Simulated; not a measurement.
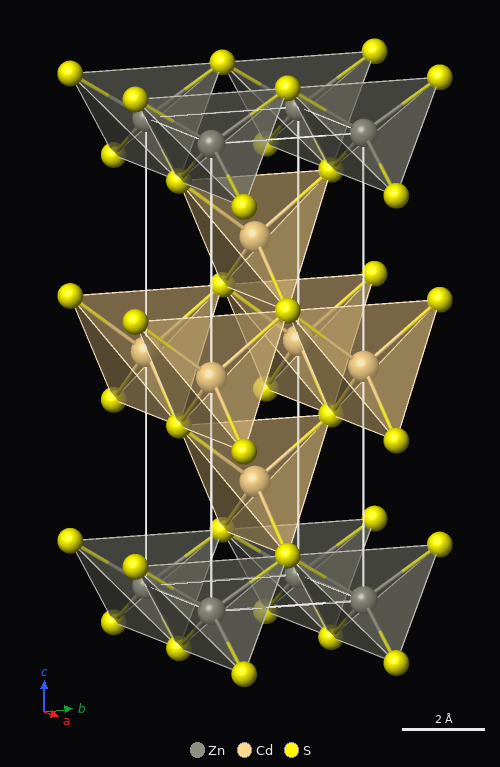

Structure drawing (polyhedral), viewed slightly off an axis. Lines trace the edges of the conventional unit cell. A few atoms beyond the faces are included.

ZnCd₃S₄, space group P-4m2 (No. 115), a = 4.087 Å, b = 4.087 Å, c = 11.708 Å, α = 90.00°, β = 90.00°, γ = 90.00°. Starting structure: a structure type filled with these elements by a generator (whether the compound takes this form wasn't checked). Earlier steps of the study, as a rule a relaxation of our own, may have changed the cell and positions, so they can lie some per cent off the listed ones. A calculation with the program used it as input.

This one geometry was computed with an electronic-structure code (DFT, plane waves, PAW) at three levels of theory: PBEsol, r2SCAN and PBE.

Q: Which level gives the highest pressure at this volume, and what does that say about its equilibrium volume?

A: Highest: PBE (0.0 GPa), which points to the largest equilibrium volume. Lowest, with the smallest volume: PBEsol (-3.0 GPa). Levels within 0.5 GPa of each other can't be told apart.

Q: How does the band gap change with the level of theory?

A: PBEsol: a gap of 1.04 eV, direct; PBE: a gap of 1.17 eV, direct; r2SCAN: a gap of 1.63 eV, direct.

Q: Collect the results in a table.

A:
| level | cutoff (eV) | k-mesh of the run's cell | gap (eV) | pressure (GPa) |
| --- | --- | --- | --- | --- |
| PBEsol | 420 | 8×8×4 | 1.04 | -3.0 |
| r2SCAN | 500 | 8×8×4 | 1.63 | -1.6 |
| PBE | 420 | 8×8×4 | 1.17 | 0.0 |

Gaps are taken on the k-mesh or band path of each run.

Wall time of the runs with 8 atoms in the input: PBE single point, 99 s; PBEsol single point, 1.7 min; r2SCAN single point, 2.3 min. They ran on 4 threads of Arm Neoverse V2. Launch command: `dft run input.yaml --threads 4 --pin off --max-ram 8192MiB --backend cpu --events-out ev --progress --plain --runs-dir out`. This isn't a like-for-like benchmark. The hosts were shared, so the times are rough. The program was a development build.
